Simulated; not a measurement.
# ScAlN$_{2}$: what the fields show

The calculation's input:

```
crystal:
  lattice:
    - [3.0446085499, 0.0, 0.0]
    - [0.0, 3.0446085499, 0.0]
    - [0.0, 0.0, 4.2861565234]
  atoms:
    - { symbol: Sc, position: [0.0, 0.0, 0.0] }
    - { symbol: "N", position: [0.0, 0.0, 0.5] }
    - { symbol: Al, position: [0.5, 0.5, 0.5] }
    - { symbol: "N", position: [0.5, 0.5, 0.0] }
kpoints:
  mp_grid: { grid: [6, 6, 4] }
  band_path:
    path:
      - [0.0, 0.0, 0.0]
      - [0.0, 0.5, 0.0]
      - [0.5, 0.5, 0.0]
      - [0.0, 0.0, 0.5]
      - [0.0, 0.5, 0.5]
      - [0.5, 0.5, 0.5]
    npoints: 1
hamiltonian:
  xc: hse06
scf:
  occupations: { method: fixed }
  n_extra_bands: 5
output:
  forces: true
  stress: true
  eigenvalues: true
  write_density: true
  write_potential: true
  elf: true
  volumetric_format: npy
```

Launched as:

```sh
dft run input.yaml --threads 4 --pin off --max-ram 3686MiB --backend cpu --events-out ev --progress --plain --runs-dir out
```

Below, planes, directions and counts refer to the conventional cell (a = 3.04 Å, b = 3.04 Å, c = 4.29 Å, α = 90.00°, β = 90.00°, γ = 90.00°).

Space group P4/mmm; started from the ordered alloy on rocksalt lattice prototype, which need not be the ambient phase; changed on purpose from its base cell (uniaxial z strain -0.8%).

All numbers below come from an electronic-structure code, DFT, HSE06, plane waves, PAW.

In a PAW calculation such maps are meaningful between the atoms, not at the nuclei.

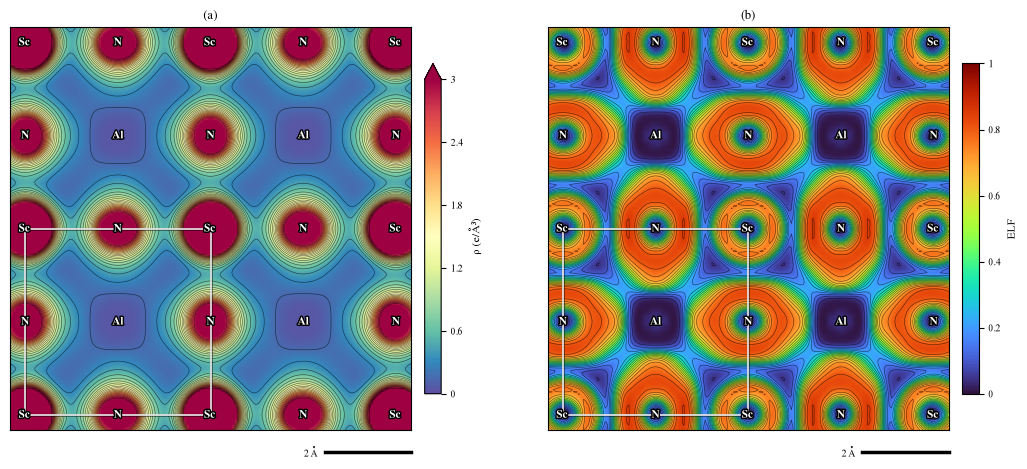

Figure 1. (a) valence electron density; (b) electron localisation function on the (110) plane of the conventional cell.

Interpret the plot.

Answer. Atoms in the plane: Sc, N and Al.
Sc–N (2.14 Å): the density is about 0.51 e/Å³ at the midpoint; the ELF peaks at about 0.85 in the valence shell of N, 0.6 Å from its nucleus, and is about 0.20 at the midpoint; no shared electron pair shows on this line.
Al–N (2.14 Å): the density is about 0.43 e/Å³ at the midpoint; the ELF peaks at about 0.80 in the valence shell of N, 0.8 Å from its nucleus, and is about 0.75 at the midpoint.
Between the atoms the lowest density in this plane is 0.16 e/Å³.
The features right at Sc lie inside the PAW spheres, where the map follows smoothed inner orbitals and isn't to be read closely.

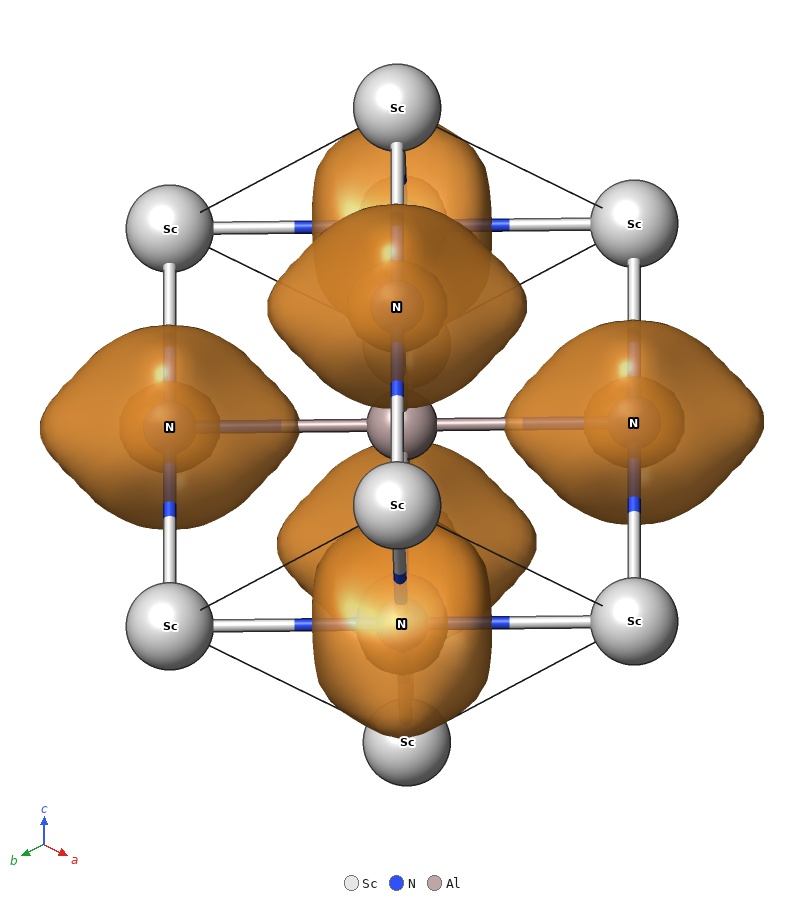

Figure 2. Isosurface of the ELF at 0.7 (orange), seen at an oblique angle. Core shells and regions of very low density are left out. Sticks mark near contacts.

Where are the electrons localised?

Answer. The ELF exceeds this value in one region on N in which the atom's valence shell and bonds are merged and one region wrapped around N (its valence shell), counted in one cell of 4 atoms. Regions shared between cells count once.

Metal or insulator at this level of theory?

Answer. It is gapped, with a Kohn–Sham gap of 1.8 eV at the computed k-points (the band edges may lie off the mesh, which would make the gap smaller).

Run time: the HSE06 single point behind this (4 atoms in its input) took 30 s of wall time on 4 threads of Arm Neoverse V1. The host was shared with other jobs. The program was a development build.
